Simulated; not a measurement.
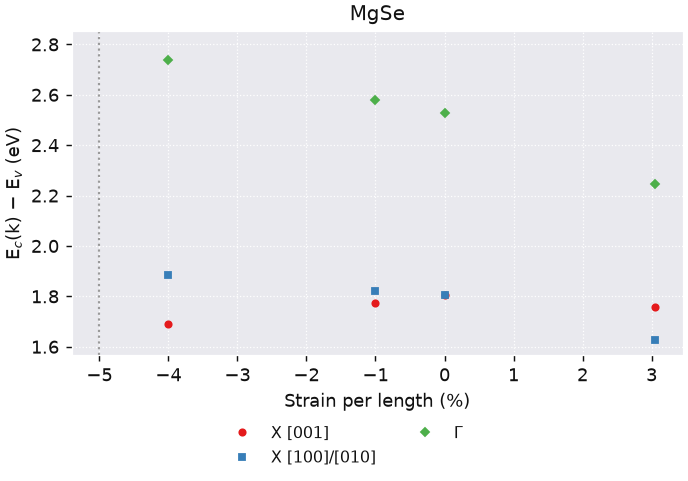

Lowest conduction level at each named k point, counted from the valence-band top at Γ. One run is left out (dotted line).

System: rocksalt MgSe, space group Fm-3m, 2 atoms in the primitive cell, relaxed with r2SCAN; unstrained, cubic a = 5.473 Å. The cell is strained along z with the other two lengths held; symmetry fixes the atoms. Points keep the names of the unstrained cell; those that the strain makes unlike carry their directions on the cubic axes x, y, z. Computed with an electronic-structure code: PBE, built-in PAW set, no spin polarisation, no spin-orbit coupling, 8×8×8 k mesh, 420 eV cutoff.

| strain | X [001] (eV) | X [100]/[010] (eV) | Γ (eV) |
| --- | --- | --- | --- |
| −4 % | 1.69 | 1.88 | 2.74 |
| −1 % | 1.77 | 1.82 | 2.58 |
| 0 % | 1.80 | 1.80 | 2.53 |
| +3.05 % | 1.76 | 1.63 | 2.25 |

Question: Estimate the values at −5 %.

Answer: Fits through the other points give 1.64 eV at X [001], 1.88 eV at X [100]/[010] and 2.77 eV at Γ (parabolas). The run itself gives 1.67, 1.91 and 2.79 eV, within 0.03 eV of the estimates.

Question: How does the strain split the X points of the conduction band?

Answer: Unstrained, the X points are equivalent. At −5 % the lowest conduction level is 1.67 eV at X [001] and 1.91 eV at X [100]/[010] above the valence top, a splitting of 0.24 eV, or 49 meV for each 1 % of strain on average.

The strain splits the threefold valence top at Γ, and levels count from its highest part. Spin-orbit coupling is left out, which matters for Se. LDA, GGA and most meta-GGA functionals understate gaps.

Timing: 5 timed runs behind this (PBE single point; inputs of 2 atoms) took 0.98 to 3.2 s of wall time each (median 1.8 s), on 2 to 4 threads of Arm Neoverse N1 or Arm Neoverse V1 (where recorded). Launch command of the longest: `dft run input.yaml --threads 2 --pin off --max-ram 2211MiB --backend cpu --events-out ev --progress --plain --runs-dir out`. Some hosts were shared with other jobs. The program was a development build.
